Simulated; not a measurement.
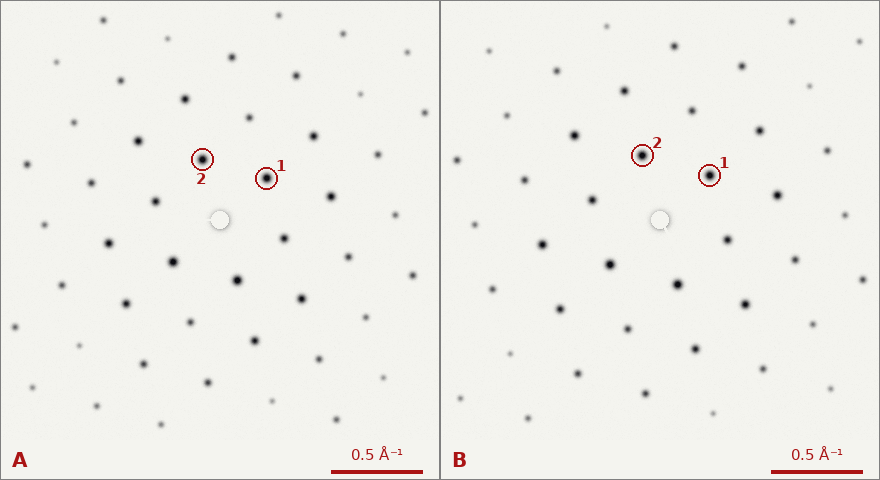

Kinematic electron diffraction patterns (200 kV, B = 0.5 Å², same scale) along [1-10] of the run's own cell, for the start and the end of one relaxation of SrMoO4 with DFT, PAW plane waves, r2scan. k mesh 5×5×5. The start is a generated model structure, and the relaxation ends in the nearest stationary point of its symmetry, not necessarily the ground state. Spot 1 is -1 -1 2 and spot 2 is -1 -1 0 in both.

Start structure:

```
Sr Mo O
1.0
    -3.64144    3.64144    3.19124
     3.64144   -3.64144    3.19124
     3.64144    3.64144   -3.19124
Sr Mo O
2 2 8
Direct
  0.00000 0.00000 0.00000
  0.75000 0.25000 0.50000
  0.50000 0.50000 0.00000
  0.25000 0.75000 0.50000
  0.51400 0.33200 0.18200
  0.08200 0.40000 0.31800
  0.15000 0.33200 0.81800
  0.08200 0.76400 0.68200
  0.23600 0.91800 0.31800
  0.66800 0.48600 0.81800
  0.60000 0.91800 0.68200
  0.66800 0.85000 0.18200
```

Question: Which pattern belongs to the start structure, and which to the relaxed one?

Answer: B is the start: its cell gives d(1) = 2.713 Å, d(2) = 2.713 Å and an angle of 63.6°. A is the relaxed structure, with d(1) = 2.888 Å (+6.5 %), d(2) = 2.888 Å (+6.5 %) and 64.3°.

Question: Summarise the relaxation behind the change.

Answer: The volume changed by +18.8 % to 16.75 Å³ an atom; with the mean shift removed, the atoms moved by up to 0.06 Å relative to the cell; the space group stayed I4_1/amd (No. 141); the free energy fell by 160 meV an atom. Relaxed cell: a = 6.411 Å, b = 6.411 Å, c = 6.411 Å, α = 106.44°, β = 106.44°, γ = 115.71°.

Time and hardware: the run behind this (12 atoms in its input) took 2.2 min on 2 threads (processor not recorded). Launch command: `dft run input.yaml --threads 2 --pin off --max-ram 3584MiB --backend cpu --events-out ev --progress --plain --runs-dir out`. The program was a development build.
